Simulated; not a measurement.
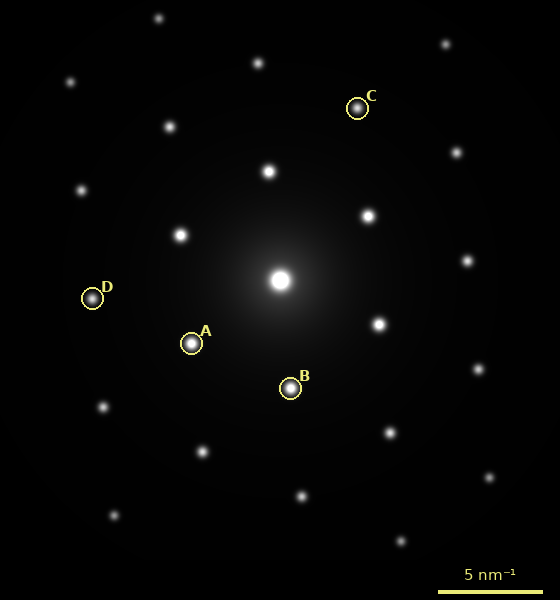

Kinematic zone-axis pattern, calculated for 300 keV electrons with B = 0.5 Å². The zone axis points towards the electron source and the pattern is seen from the source side.

Crystal: Au, space group Pm-3m (No. 221), a = 2.694 Å. Structure: the input geometry of an electronic-structure calculation (not necessarily at equilibrium); the starting structure was generated, so it need not be a known form of this composition.

```tsv
atom	site	symmetry	x	y	z
Au	1a	m-3m	0.0000	0.0000	0.0000
```

Spot A is indexed -1 0 1 and spot B 0 -1 1.

What are the indices of the remaining marked spots?

C = −A − B = 1 1 -2 (d = 1.100 Å). D = 2A − B = -2 1 1 (d = 1.100 Å).

Which zone axis is this?

The cross product of A and B is parallel to [111]; every spot obeys hu + kv + lw = 0.

The run behind this needed 1.6 s (wall time) on 2 threads (processor not recorded). The program was a development build.
